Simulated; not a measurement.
System: ZrTiO₄, space group Cc (No. 9) (cell built by us, not taken from a database).

Input of the run:
```
crystal:
  lattice:
    - [5.4703837458, -1.9734626371, -6.261e-07]
    - [5.4703837458, 1.9734626371, -6.261e-07]
    - [-2.9091820118, 0.0, 7.3540840021]
  atoms:
    - { symbol: Zr, position: [0.2529440775, 0.2474390754, 0.3800065638] }
    - { symbol: Zr, position: [0.2474390754, 0.2529440775, 0.8800065638] }
    - { symbol: Ti, position: [0.028314403, 0.9719116016, 0.9847063761] }
    - { symbol: Ti, position: [0.9719116016, 0.028314403, 0.4847063761] }
    - { symbol: O, position: [0.1987125973, 0.1899579952, 0.1014096644] }
    - { symbol: O, position: [0.1899579952, 0.1987125973, 0.6014096644] }
    - { symbol: O, position: [0.4711212751, 0.4565457094, 0.4808593123] }
    - { symbol: O, position: [0.4565457094, 0.4711212751, 0.9808593123] }
    - { symbol: O, position: [0.0337484106, 0.0378547956, 0.2731350877] }
    - { symbol: O, position: [0.0378547956, 0.0337484106, 0.7731350877] }
    - { symbol: O, position: [0.8083452949, 0.8025747645, 0.4048149956] }
    - { symbol: O, position: [0.8025747645, 0.8083452949, 0.9048149956] }
basis:
  ecutwfc: 420
kpoints:
  mp_grid: { grid: [6, 6, 4] }
hamiltonian:
  xc: pbe
scf:
  occupations: { method: fixed }
output:
  eigenvalues: true
phonons:
  method: dfpt
  dielectric: true
  rigid_motions: translations
  qmesh: [2, 2, 1]
  temperatures: { t_max: 1000, t_step: 100 }
  qpath:
    path:
      - [[0.0, 0.0, 0.0], [-0.28762737, 0.28762737, 0.0]]
      - [[-0.71237263, -0.28762737, 0.0], [-0.5, -0.5, 0.0], [0.0, 0.0, 0.0], [-0.5, -0.5, 0.5], [-0.73152065, -0.26847935, 0.5]]
      - [[-0.26847935, 0.26847935, 0.5], [0.0, 0.0, 0.5], [0.0, 0.0, 0.0]]
      - [[-0.5, 0.0, 0.5], [0.0, 0.0, 0.0], [-0.5, 0.0, 0.0]]
    npoints: 8
```

Launched with:
```bash
dft run input.yaml --threads 4 --pin off --max-ram 8192MiB --backend cpu --events-out ev --progress --plain --runs-dir out
```

Computed with an electronic-structure code: harmonic phonon frequencies at the irreducible points of a q mesh with atoms at rest in the given cell, q in fractions of the reciprocal cell vectors, no long-range term at q = 0, imaginary frequencies are negative, the first points where there are many; plane waves with PAW datasets. Level: PBE, no spin polarisation.

- wave cutoff: 420 eV
- k mesh: 6×6×4
- occupations: fixed
- pressure: 0 GPa
- phonon method: linear response
- q mesh: 2×2×1

Describe the result: the phonon frequencies at several wave vectors (in fractions of the reciprocal vectors of the given cell).

No frequency is imaginary, so the structure is stable to these displacements at the wave vectors computed. The highest mode among the wave vectors computed lies at 795.9 cm⁻¹, at (0 −0.5 0) (at the zone centre itself the field of polar modes is left out).

| at | frequency (cm⁻¹) |
| --- | --- |
| (0 0 0) | 0.0 |
| (0 0 0) | 0.0 |
| (0 0 0) | 0.0 |
| (0 0 0) | 89.7 |
| (0 0 0) | 105.5 |
| (0 0 0) | 125.5 |
| (0 0 0) | 141.2 |
| (0 0 0) | 156.6 |
| (0 0 0) | 157.2 |
| (0 0 0) | 175.3 |
| (0 0 0) | 180.7 |
| (0 0 0) | 227.3 |
| (0 0 0) | 234.6 |
| (0 0 0) | 237.2 |
| (0 0 0) | 258.0 |
| (0 0 0) | 271.0 |
| (0 0 0) | 284.7 |
| (0 0 0) | 291.3 |
| (0 0 0) | 314.4 |
| (0 0 0) | 342.8 |
| (0 0 0) | 380.5 |
| (0 0 0) | 383.2 |
| (0 0 0) | 408.2 |
| (0 0 0) | 425.1 |
| (0 0 0) | 440.3 |
| (0 0 0) | 443.0 |
| (0 0 0) | 472.7 |
| (0 0 0) | 475.5 |
| (0 0 0) | 482.6 |
| (0 0 0) | 499.5 |
| (0 0 0) | 541.3 |
| (0 0 0) | 615.5 |
| (0 0 0) | 620.1 |
| (0 0 0) | 633.3 |
| (0 0 0) | 733.0 |
| (0 0 0) | 757.4 |
| (0 −0.5 0) | 90.0 |
| (0 −0.5 0) | 102.9 |
| (0 −0.5 0) | 115.1 |
| (0 −0.5 0) | 132.0 |
| (0 −0.5 0) | 146.3 |
| (0 −0.5 0) | 164.0 |
| (0 −0.5 0) | 173.2 |
| (0 −0.5 0) | 197.5 |
| (0 −0.5 0) | 221.2 |
| (0 −0.5 0) | 231.8 |
| (0 −0.5 0) | 240.0 |
| (0 −0.5 0) | 257.4 |
| (0 −0.5 0) | 271.6 |
| (0 −0.5 0) | 278.4 |
| (0 −0.5 0) | 289.1 |
| (0 −0.5 0) | 302.7 |
| (0 −0.5 0) | 307.8 |
| (0 −0.5 0) | 329.1 |
| (0 −0.5 0) | 349.3 |
| (0 −0.5 0) | 369.0 |
| (0 −0.5 0) | 388.2 |
| (0 −0.5 0) | 397.0 |
| (0 −0.5 0) | 407.0 |
| (0 −0.5 0) | 427.8 |
(the first 60 of 108 rows)

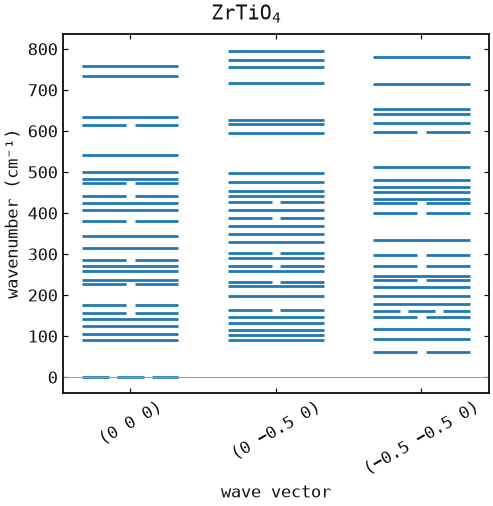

Imaginary frequencies are drawn as negative.

The PBE phonon run behind this took 28 min of wall time on 4 threads of Intel Xeon 6975P-C (Granite Rapids), with a peak memory of 3.5 GiB. The host was shared, so the time is rough. The program was a development build.
